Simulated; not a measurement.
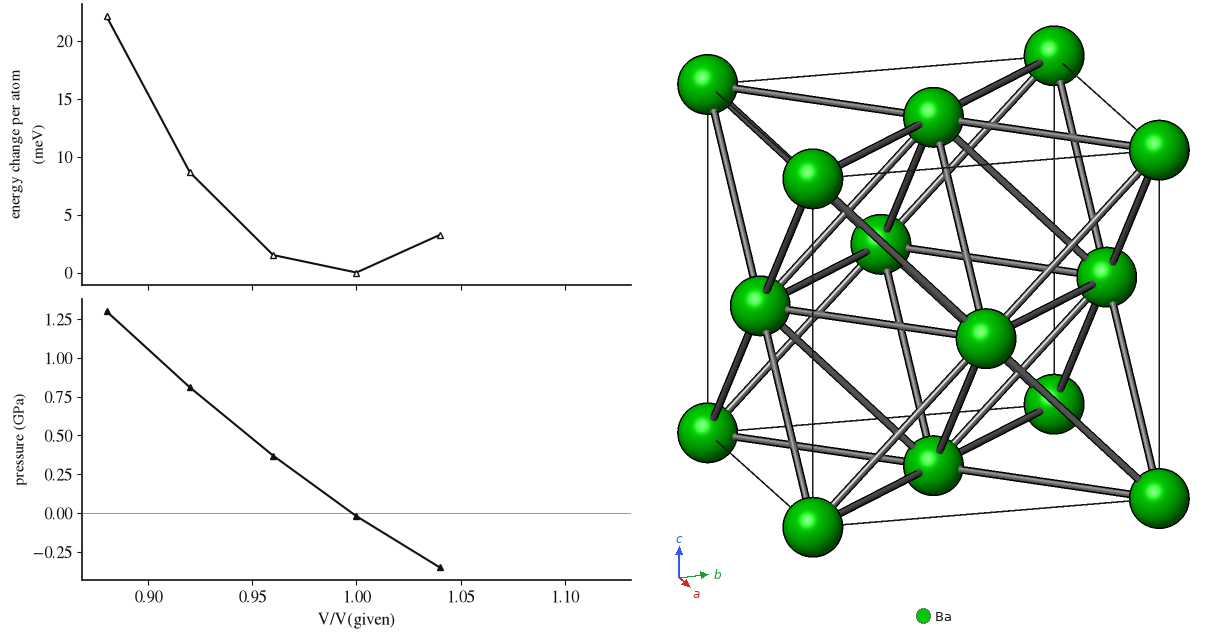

The plot gives the computed energy change per atom and pressure against V/V(given) for Ba, space group Fm-3m (No. 225). The conventional cell is drawn beside the plot.

Cell as given: a = 4.235 Å, b = 4.235 Å, c = 4.235 Å, α = 60.00°, β = 60.00°, γ = 60.00°; 1 atom.

How it was computed, with an electronic-structure code: plane-wave DFT, scalar-relativistic PAW made under PBE with cores redone for the functional, no dispersion; the given relaxed cell is scaled uniformly, energy at zero smearing counts from the unscaled cell, pressure at the given Fermi-Dirac smearing is positive in compression. Level: LDA, no spin polarisation.

- wave cutoff: 420 eV
- smearing width: 0.1 eV
- k mesh: 10×10×10

V(given) is 53.70 Å³/atom.

The points at V/V(given) 1.08 and 1.12 are left out of the plot. What values does the calculation give there?

```
V/V(given)  energy change per atom (meV)  pressure (GPa)
      1.08                         10.50           -0.64
      1.12                         21.20           -0.89
```

Time and hardware: 7 timed runs behind this took 0.88 to 1.2 s of wall time each (median 1 s), on 2 threads (processor not recorded). The program was a development build.
